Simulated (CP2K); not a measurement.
Ge: single-point calculation

System: Ge (P6₃/mmc, 4 atoms in the cell).
Method: with the settings of its input (CP2K 2026.2).

The structure was built on a prototype by a generator. The geometry comes from this level: r2SCAN. It belongs to a series of runs on one base structure; here: XC_FUNCTIONAL = PADE.

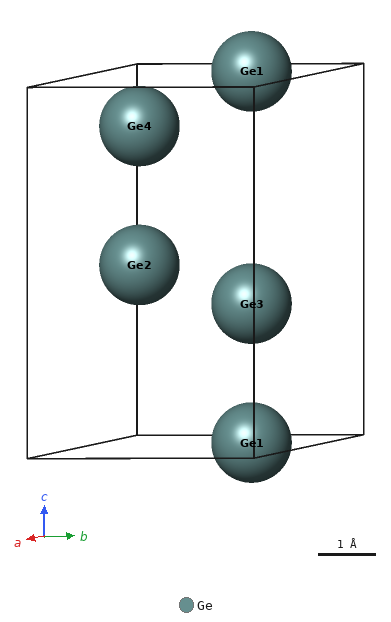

Fig. 1: The structure (spheres-only view of the cell of the calculation, seen at an oblique angle; atoms are numbered from 1 in the order of the input). An atom can appear more than once, as a periodic image.

## Input file
```
&GLOBAL
 PROJECT run
 RUN_TYPE ENERGY_FORCE
 PRINT_LEVEL LOW
&END GLOBAL
&FORCE_EVAL
 METHOD QS
 STRESS_TENSOR ANALYTICAL
 &DFT
  BASIS_SET_FILE_NAME BASIS_MOLOPT
  POTENTIAL_FILE_NAME GTH_POTENTIALS
  &QS
   EXTRAPOLATION USE_GUESS
  &END QS
  &MGRID
   CUTOFF 350
   REL_CUTOFF 50
  &END MGRID
  &XC
   &XC_FUNCTIONAL PADE
   &END XC_FUNCTIONAL
  &END XC
  &KPOINTS
   SCHEME MONKHORST-PACK 5 5 3
   SYMMETRY F
   FULL_GRID F
  &END KPOINTS
  &SCF
   ADDED_MOS 10
   EPS_SCF 1e-6
   MAX_SCF 80
   &DIAGONALIZATION
   &END DIAGONALIZATION
   &MIXING
    METHOD BROYDEN_MIXING
    ALPHA 0.3
   &END MIXING
   &SMEAR
    METHOD FERMI_DIRAC
    ELECTRONIC_TEMPERATURE [K] 232
   &END SMEAR
   &PRINT
    &ITERATION_INFO
    &END ITERATION_INFO
   &END PRINT
  &END SCF
  &PRINT
   &BAND_STRUCTURE
    FILE_NAME bands.bs
    ADDED_MOS 6
    &KPOINT_SET
     UNITS B_VECTOR
     SPECIAL_POINT 0.00000000 0.00000000 0.00000000
     NPOINTS 0
    &END KPOINT_SET
    &KPOINT_SET
     UNITS B_VECTOR
     SPECIAL_POINT 0.50000000 0.00000000 0.00000000
     NPOINTS 0
    &END KPOINT_SET
    &KPOINT_SET
     UNITS B_VECTOR
     SPECIAL_POINT 0.33333333 0.33333333 0.00000000
     NPOINTS 0
    &END KPOINT_SET
    &KPOINT_SET
     UNITS B_VECTOR
     SPECIAL_POINT 0.00000000 0.00000000 0.50000000
     NPOINTS 0
    &END KPOINT_SET
    &KPOINT_SET
     UNITS B_VECTOR
     SPECIAL_POINT 0.50000000 0.00000000 0.50000000
     NPOINTS 0
    &END KPOINT_SET
    &KPOINT_SET
     UNITS B_VECTOR
     SPECIAL_POINT 0.33333333 0.33333333 0.50000000
     NPOINTS 0
    &END KPOINT_SET
    &KPOINT_SET
     UNITS B_VECTOR
     SPECIAL_POINT 0.00000000 0.00000000 0.05000000
     NPOINTS 0
    &END KPOINT_SET
    &KPOINT_SET
     UNITS B_VECTOR
     SPECIAL_POINT 0.00000000 0.00000000 0.15000000
     NPOINTS 0
    &END KPOINT_SET
   &END BAND_STRUCTURE
  &END PRINT
 &END DFT
 &SUBSYS
  &CELL
   A 3.99761521 0.00000000 0.00000000
   B -1.99880760 3.46203633 0.00000000
   C 0.00000000 0.00000000 6.59281952
  &END CELL
  &COORD
   SCALED
   Ge 0.33333333 0.66666667 0.00036960
   Ge 0.66666667 0.33333333 0.50036960
   Ge 0.33333333 0.66666667 0.37463040
   Ge 0.66666667 0.33333333 0.87463040
  &END COORD
  &KIND Ge
   BASIS_SET SZV-MOLOPT-SR-GTH
   POTENTIAL GTH-PBE
  &END KIND
 &END SUBSYS
 &PRINT
  &STRESS_TENSOR
  &END STRESS_TENSOR
  &FORCES
  &END FORCES
 &END PRINT
&END FORCE_EVAL
```

Launched with:
```bash
cp2k.psmp -i run.inp
```

## The program's output
```
CP2K| version string:                                       CP2K version 2026.2
 CP2K|            -lib tblite libvori libbqb
 CP2K| Input file name                                                   run.inp

 GLOBAL| Force Environment number                                              1
 GLOBAL| Cholesky decomposition library                                ScaLAPACK
 GLOBAL| Direct generalized diagonalization requested                          F
 GLOBAL| Matrix multiplication library                                 ScaLAPACK

 GENERATE|  Preliminary Number of Bonds generated:                             0
 GENERATE|  Achieved consistency in connectivity generation.

 *******************************************************************************
 *******************************************************************************
 **                                                                           **
 **     #####                         ##              ##                      **
 **    ##   ##            ##          ##              ##                      **
 **   ##     ##                       ##            ######                    **
 **   ##     ##  ##   ##  ##   #####  ##  ##   ####   ##    #####    #####    **
 **   ##     ##  ##   ##  ##  ##      ## ##   ##      ##   ##   ##  ##   ##   **
 **   ##  ## ##  ##   ##  ##  ##      ####     ###    ##   ######   ######    **
 **    ##  ###   ##   ##  ##  ##      ## ##      ##   ##   ##       ##        **
 **     #######   #####   ##   #####  ##  ##  ####    ##    #####   ##        **
 **           ##                                                    ##        **
 **                                                                           **
 **                                                ... make the atoms dance   **
 **                                                                           **
 **                      J. Chem. Phys. 152, 194103 (2020)                    **
 **                                                                           **
 *******************************************************************************

 *** available. The full set of unoccupied MOs will be used. Use           ***
 *** 'ADDED_MOS -1' to always use all available MOs and to get rid of this ***
 *** warning.                                                              ***

 TOTAL NUMBERS AND MAXIMUM NUMBERS

  Total number of            - Atomic kinds:                                   1
                             - Atoms:                                          4
                             - Shell sets:                                     4
                             - Shells:                                         8
                             - Primitive Cartesian functions:                 16
                             - Cartesian basis functions:                     16
                             - Spherical basis functions:                     16

  Maximum angular momentum of the orbital basis functions:                     1

 SCF PARAMETERS         Density guess:                                    ATOMIC
                        --------------------------------------------------------
                        max_scf:                                              80
                        max_scf_history:                                       0
                        max_diis:                                              4
                        --------------------------------------------------------
                        eps_scf:                                        1.00E-06
                        eps_scf_history:                                0.00E+00
                        eps_diis:                                       1.00E-01
                        eps_eigval:                                     1.00E-05
                        --------------------------------------------------------
                        level_shift [a.u.]:                             0.000000
                        added MOs                                         8    0
                        --------------------------------------------------------
                        Mixing method:                            BROYDEN_MIXING
                                                charge density mixing in g-space
                        --------------------------------------------------------
                        Smear method:                                FERMI_DIRAC
                        Electronic temperature [K]:                        232.0
                        Electronic temperature [a.u.]:                  7.35E-04
                        Accuracy threshold:                             1.00E-10
                        --------------------------------------------------------
                        No outer SCF

 Extrapolation method: initial_guess

 Number of electrons:                                                         16
 Number of occupied orbitals:                                                  8
 Number of molecular orbitals:                                                16

 Number of orbital functions:                                                 16
 Number of independent orbital functions:                                     16

 SCF WAVEFUNCTION OPTIMIZATION

  ------------------------------------------------------------------------------
     1 NoMix/Diag. 0.30E+00    0.1     0.68825029       -15.0338491669 -1.50E+01
     2 Broy./Diag. 0.30E+00    0.1     0.00294531       -15.9653952649 -9.32E-01
     3 Broy./Diag. 0.30E+00    0.1     0.00778231       -15.5444452334  4.21E-01
     4 Broy./Diag. 0.30E+00    0.1     0.00023927       -15.5312545901  1.32E-02
     5 Broy./Diag. 0.30E+00    0.1     0.00055617       -15.5139601617  1.73E-02
     6 Broy./Diag. 0.30E+00    0.1     0.00000251       -15.5136770569  2.83E-04
     7 Broy./Diag. 0.30E+00    0.1     0.00000481       -15.5139322852 -2.55E-04
     8 Broy./Diag. 0.30E+00    0.1     0.00000006       -15.5139335216 -1.24E-06

  *** SCF run converged in     8 steps ***

  Electronic density on regular grids:        -15.9999999988        0.0000000012
  Core density on regular grids:               15.9999999946       -0.0000000054
  Total charge density on r-space grids:       -0.0000000042
  Total charge density g-space grids:          -0.0000000042

  Overlap energy of the core charge distribution:               0.00000003377662
  Self energy of the core charge distribution:                -33.43345680283001
  Core Hamiltonian energy:                                      8.73061761144061
  Hartree energy:                                              13.97525232859457
  Exchange-correlation energy:                                 -4.78634669235923
  Electronic entropic energy:                                  -0.00000000017398
  Fermi energy:                                                 0.22488080039776

  Total energy:                                               -15.51393352155142
  Total energy (extrapolated to T->0):                        -15.51393352146443

 KPOINTS| Band Structure Calculation
 KPOINTS| Number of k-point sets                                               8
 KPOINTS| Number of added MOs/bands                                            6
 KPOINTS| Number of k-points in set    1                                       1
 KPOINTS| In units of b-vector [2pi/Bohr]
 KPOINTS| Special point     1 not specifi     0.000000     0.000000     0.000000
 KPOINTS| Time for k-point line                                            0.001
 KPOINTS| Number of k-points in set    2                                       1
 KPOINTS| In units of b-vector [2pi/Bohr]
 KPOINTS| Special point     1 not specifi     0.500000     0.000000     0.000000
 KPOINTS| Time for k-point line                                            0.001
 KPOINTS| Number of k-points in set    3                                       1
 KPOINTS| In units of b-vector [2pi/Bohr]
 KPOINTS| Special point     1 not specifi     0.333333     0.333333     0.000000
 KPOINTS| Time for k-point line                                            0.001
 KPOINTS| Number of k-points in set    4                                       1
 KPOINTS| In units of b-vector [2pi/Bohr]
 KPOINTS| Special point     1 not specifi     0.000000     0.000000     0.500000
 KPOINTS| Time for k-point line                                            0.001
 KPOINTS| Number of k-points in set    5                                       1
 KPOINTS| In units of b-vector [2pi/Bohr]
 KPOINTS| Special point     1 not specifi     0.500000     0.000000     0.500000
 KPOINTS| Time for k-point line                                            0.001
 KPOINTS| Number of k-points in set    6                                       1
 KPOINTS| In units of b-vector [2pi/Bohr]
 KPOINTS| Special point     1 not specifi     0.333333     0.333333     0.500000
 KPOINTS| Time for k-point line                                            0.001
 KPOINTS| Number of k-points in set    7                                       1
 KPOINTS| In units of b-vector [2pi/Bohr]
 KPOINTS| Special point     1 not specifi     0.000000     0.000000     0.050000
 KPOINTS| Time for k-point line                                            0.001
 KPOINTS| Number of k-points in set    8                                       1
 KPOINTS| In units of b-vector [2pi/Bohr]
 KPOINTS| Special point     1 not specifi     0.000000     0.000000     0.150000
 KPOINTS| Time for k-point line                                            0.001

 ENERGY| Total FORCE_EVAL ( QS ) energy [hartree]            -15.513933590459873

 FORCES| Atomic forces [hartree/bohr]
 FORCES|   Atom     x               y               z               |f|
 FORCES|      1  1.04431405E-08 -4.65315884E-09  8.14830762E-04   8.14830762E-04
 FORCES|      2 -1.04431653E-08  4.64266083E-09  8.14831832E-04   8.14831832E-04
 FORCES|      3  1.04431540E-08 -4.53543118E-09 -8.14831723E-04   8.14831723E-04
 FORCES|      4 -1.04431502E-08  4.54594084E-09 -8.14830928E-04   8.14830928E-04
 FORCES| Sum    -2.10225271E-14  1.16553729E-14 -5.73862312E-11
 FORCES| Total atomic force                                       5.73862362E-11

 STRESS| Analytical stress tensor [bar]
 STRESS|                        x                   y                   z
 STRESS|      x       -4.05486159275E+04   9.83150738337E-03  -9.47312515188E-09
 STRESS|      y        9.83150738337E-03  -4.05485963758E+04  -1.88307312579E-06
 STRESS|      z       -9.47312515188E-09  -1.88307312579E-06  -4.62235809452E+04
 STRESS| 1/3 Trace                                            -4.24402644162E+04
 STRESS| Determinant                                          -7.60003246325E+13

 STRESS| Eigenvectors and eigenvalues of the analytical stress tensor [bar]
 STRESS|                        1                   2                   3
 STRESS| Eigenvalues  -4.62235809452E+04  -4.05486200162E+04  -4.05485922871E+04
 STRESS|      x           0.000000000002      0.923335517512      0.383994169357
 STRESS|      y           0.000000000332     -0.383994169357      0.923335517512
 STRESS|      z           1.000000000000      0.000000000126     -0.000000000307
```

## Key numbers

```tsv
quantity	value
outcome	converged
space group (tolerance 0.01 Å)	P6₃/mmc (194)
electrons treated	16
free energy	−422.1556 eV
band gap	0.62 eV
pressure	−4.24 GPa
largest force (length of the vector)	0.042 eV/Å
hardware	2 threads of Arm Neoverse V2, 112 GiB of memory available, shared host
wall time	1.4 s (CPU time 2.2 s)
peak memory	0.22 GiB
```

## Notes

Settings noted for this run: XC_FUNCTIONAL = PADE.
